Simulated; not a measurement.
**AlGaN2: density, localisation and related maps**

```
Al Ga N
1.0
     5.43291    0.00000    0.00000
     0.00000    5.43291    0.00000
     0.00000    0.00000    5.14496
Al Ga N
4 4 8
Direct
  0.00000 0.00000 0.75000
  0.50000 0.50000 0.25000
  0.00000 0.00000 0.25000
  0.50000 0.50000 0.75000
  0.50000 0.00000 0.25000
  0.00000 0.50000 0.75000
  0.00000 0.50000 0.25000
  0.50000 0.00000 0.75000
  0.68999 0.18999 0.00000
  0.18999 0.68999 0.50000
  0.31001 0.18999 0.50000
  0.81001 0.68999 0.00000
  0.18999 0.31001 0.00000
  0.68999 0.81001 0.50000
  0.31001 0.81001 0.00000
  0.81001 0.31001 0.50000
```

Space group I4/mcm; a cell that goes back to a database of computed crystals (as listed there, or changed since), not necessarily the ambient phase; started from the NaAlTe2-140 prototype, which need not be the ambient phase.

Level of theory: DFT, r2SCAN+rVV10, plane waves, PAW.

Core electrons are frozen (PAW), and the valence fields are smoothed inside the atomic spheres.

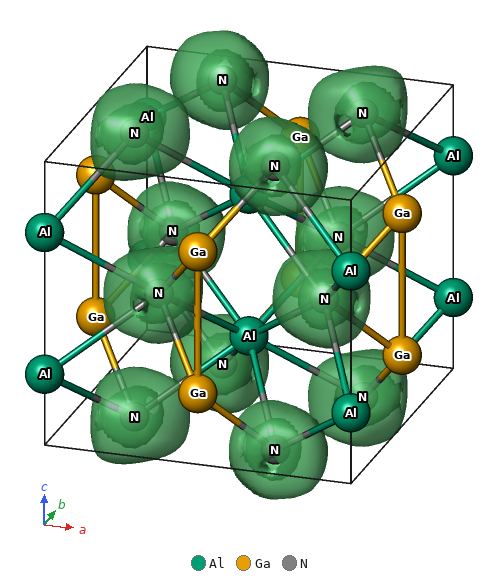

Figure 1. Isosurface of the electron localisation function at 0.75 (green), seen at an oblique angle. Core shells and regions of very low density are left out. Sticks mark near contacts.

Where are the electrons localised?

The surface consists of eight regions wrapped around N (the valence shell of each), counted in one cell of 16 atoms. Regions shared between cells count once.


Ga–N (1.95 Å): the ELF peaks at about 0.85 in the valence shell of N, 0.6 Å from its nucleus, and is about 0.45 at the midpoint. Al–N (2.36 Å): the ELF peaks at about 0.85 in the valence shell of N, 0.7 Å from its nucleus, and is about 0.65 at the midpoint.

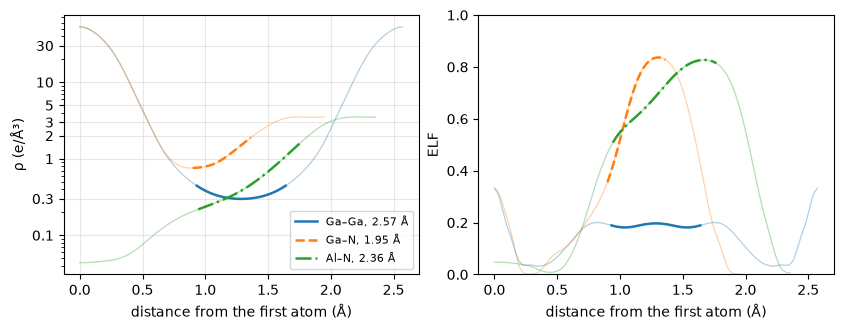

Figure 2. Valence pseudo-density and ELF along straight lines between neighbouring atoms. Thin, pale parts lie inside the atomic spheres.

Compare the contacts.

Ga–Ga (2.57 Å): ρ is about 0.3 e/Å³ halfway; the ELF is about 0.20 at the midpoint: no shared electron pair shows on this line.
Ga–N (1.95 Å): ρ is about 0.78 e/Å³ halfway; the ELF peaks at about 0.85 in the valence shell of N, 0.6 Å from its nucleus, and is about 0.45 at the midpoint.
Al–N (2.36 Å): ρ at the midpoint is about 0.31 e/Å³; the ELF peaks at about 0.85 in the valence shell of N, 0.7 Å from its nucleus, and is about 0.65 at the midpoint.

Metal or insulator at this level of theory?

It is gapped, with a Kohn–Sham gap of 0.44 eV at the computed k-points, an upper bound to the gap of this method.

Cost: the r2SCAN+rVV10 single point behind this (8 atoms in its input) took 6.4 s (wall time) on 4 threads of Intel Xeon Platinum 8488C (Sapphire Rapids), with a peak memory of 0.83 GiB. The command was `dft run input.yaml --threads 4 --pin off --max-ram 4608MiB --backend cpu --events-out ev --progress --plain --runs-dir out`. The host was shared, so the time is rough. The program was a development build.
